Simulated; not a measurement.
In4Sb3As

Input file:

```
crystal:
  lattice:
    - [7.5555417578, -2.2812303678, -0.005795036]
    - [7.5555417578, 2.2812303678, -0.005795036]
    - [-1.3796945835, 0.0, 7.7706486152]
  atoms:
    - { symbol: As, position: [-0.001229485, -0.001229485, -0.0014961655] }
    - { symbol: Sb, position: [0.5006334417, 0.5006334417, 0.5004773794] }
    - { symbol: Sb, position: [0.7489691022, 0.7489691022, 0.2444098026] }
    - { symbol: Sb, position: [0.2515985791, 0.2515985791, 0.7568667933] }
    - { symbol: In, position: [0.4421134803, 0.4421134803, 0.8267384179] }
    - { symbol: In, position: [0.9400046474, 0.9400046474, 0.2993730189] }
    - { symbol: In, position: [0.1773097467, 0.1773097467, 0.0608773884] }
    - { symbol: In, position: [0.6906004878, 0.6906004878, 0.5627533649] }
kpoints:
  mp_grid: { grid: [6, 6, 4] }
  band_path:
    path:
      - [0.0, 0.0, 0.0]
      - [-0.2735150017, 0.2735150017, 0.0]
      - [-0.7264849983, -0.2735150017, 0.0]
      - [-0.5, -0.5, 0.0]
      - [-0.5, -0.5, 0.5]
      - [-0.7343899901, -0.2656100099, 0.5]
      - [-0.2656100099, 0.2656100099, 0.5]
      - [0.0, 0.0, 0.5]
      - [-0.5, 0.0, 0.5]
      - [-0.05, -0.05, 0.05]
      - [-0.05, -0.05, 0.0]
    npoints: 1
hamiltonian:
  xc: pbe
scf:
  occupations: { method: fermi_dirac, width: 0.02 }
  n_extra_bands: 12
magnetization:
  noncollinear: true
  spin_orbit: true
output:
  forces: true
  stress: true
  eigenvalues: true
  write_density: true
  write_potential: true
  elf: true
  volumetric_format: npy
```

Command:

```sh
dft run input.yaml --threads 4 --pin off --max-ram 6451MiB --backend cpu --events-out ev --progress --plain --runs-dir out
```

Below, planes, directions and counts refer to the conventional cell (a = 15.11 Å, b = 4.56 Å, c = 7.89 Å, α = 90.00°, β = 100.11°, γ = 90.00°).

Space group Cm; started from the ordered alloy on zincblende lattice prototype, which need not be the ambient phase.

Theory: DFT, PBE with spin-orbit coupling, plane waves, PAW.

Question: What will maps of the valence pseudo-density and electron localisation function show?

Answer: In–As (2.66 Å): the density is about 0.4 e/Å³ at the midpoint; the ELF peaks at about 0.75 between the atoms.
In–Sb (2.81 Å): ρ is about 0.36 e/Å³ halfway; the ELF peaks at about 0.65 between the atoms.
In–Sb (2.87 Å): the density is about 0.33 e/Å³ at the midpoint; the ELF peaks at about 0.65 between the atoms.

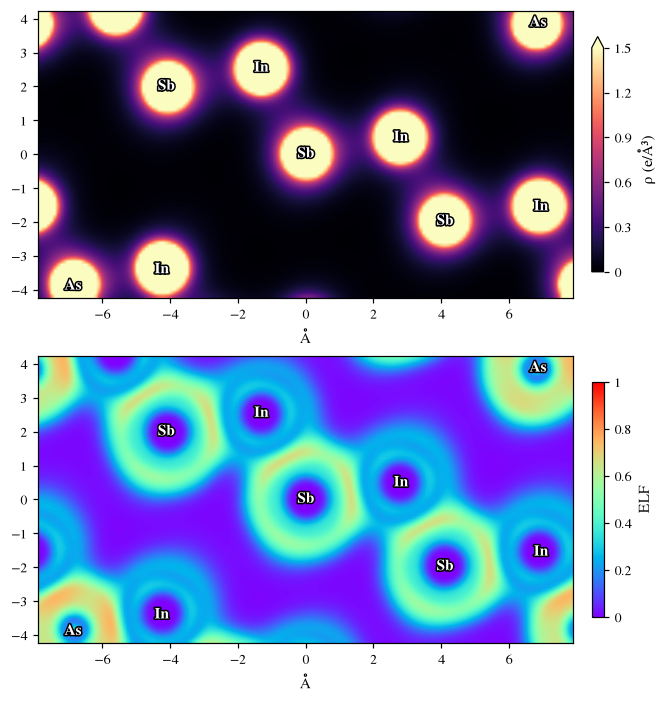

Computed valence pseudo-density and electron localisation function on the (010) plane of the conventional cell, in this order. 

Core electrons are frozen (PAW), and the valence fields are smoothed inside the atomic spheres.

Time and hardware: the run behind this (8 atoms in its input) took 2.3 min of wall time on 4 threads of Intel Xeon 6975P-C (Granite Rapids), with a peak memory of 4.3 GiB. The host was shared with other jobs. The program was a development build.
